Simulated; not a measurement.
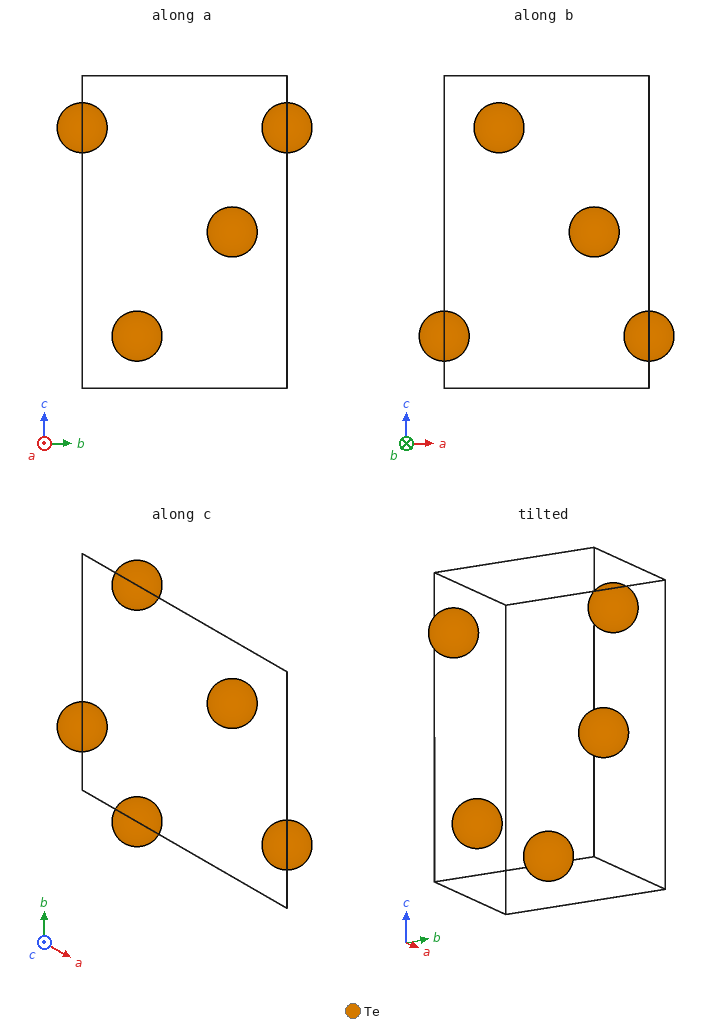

We look at a ball-and-stick model of the crystal along the a axis, along the b axis, along the c axis and slightly off an axis. The wireframe shows the conventional unit cell.

Lattice parameters: a = 4.526 Å, b = 4.526 Å, c = 5.981 Å, α = 90.00°, β = 90.00°, γ = 120.00°.

**Transcribe the picture into a table of Wyckoff sites, with free fractional coordinates to two decimals.**

Space group P3_121 (No. 152).
| atom | site | x | y | z |
| --- | --- | --- | --- | --- |
| Te | 3b | 0.27 | 0.00 | 0.8333 |

Starting structure: a structure type known for this element. The cell was then set to another volume. It was relaxed at fixed volume with the program, DFT PBE, spin-orbit coupling, plane waves, PAW.

Timing: a run of the PBE fixed-volume relaxation with spin-orbit coupling behind this (3 atoms in its input) needed 64 s on 8 threads (processor not recorded). The program was a development build.
